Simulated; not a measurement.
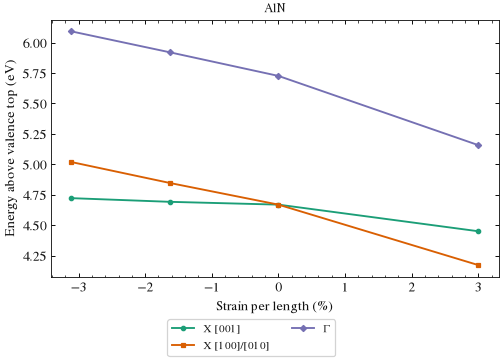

Lowest conduction level at each named k point, counted from the valence-band top at Γ.

System: rocksalt AlN, space group Fm-3m (No. 225), 2 atoms in the primitive cell, relaxed with r2SCAN; unstrained, cubic a = 4.038 Å. The cell is strained along z with the other two lengths held; symmetry fixes the atoms. Points keep the names of the unstrained cell; those that the strain makes unlike carry their directions on the cubic axes x, y, z. PBE, built-in PAW set, no spin polarisation, no spin-orbit coupling, 10×10×10 k mesh, 420 eV cutoff, Fermi-Dirac smearing of 0.02 eV.

Question: How does the strain split the X points of the conduction band?

Answer: Unstrained, the X points are equivalent. At −3.11 % the lowest conduction level is 4.72 eV at X [001] and 5.02 eV at X [100]/[010] above the valence top, a splitting of 0.30 eV, or 95 meV for each 1 % of strain on average.

The values:
```csv
strain,X [001] (eV),X [100]/[010] (eV),Γ (eV)
−3.11 %,4.72,5.02,6.09
−1.62 %,4.69,4.85,5.92
0 %,4.67,4.67,5.73
+3 %,4.45,4.17,5.16
```

The strain splits the threefold valence top at Γ, and levels count from its highest part. LDA, GGA and most meta-GGA functionals understate gaps. The usual form of AlN is wurtzite.

Time and hardware: 4 timed runs behind this (PBE single point; inputs of 2 atoms) needed 0.4 to 0.58 s of wall time each, on 4 threads of Arm Neoverse V1 (where recorded). Launch command of the longest: `dft run input.yaml --threads 4 --pin off --max-ram 4608MiB --backend cpu --events-out ev --progress --plain --runs-dir out`. Some hosts were shared with other jobs. The program was a development build.
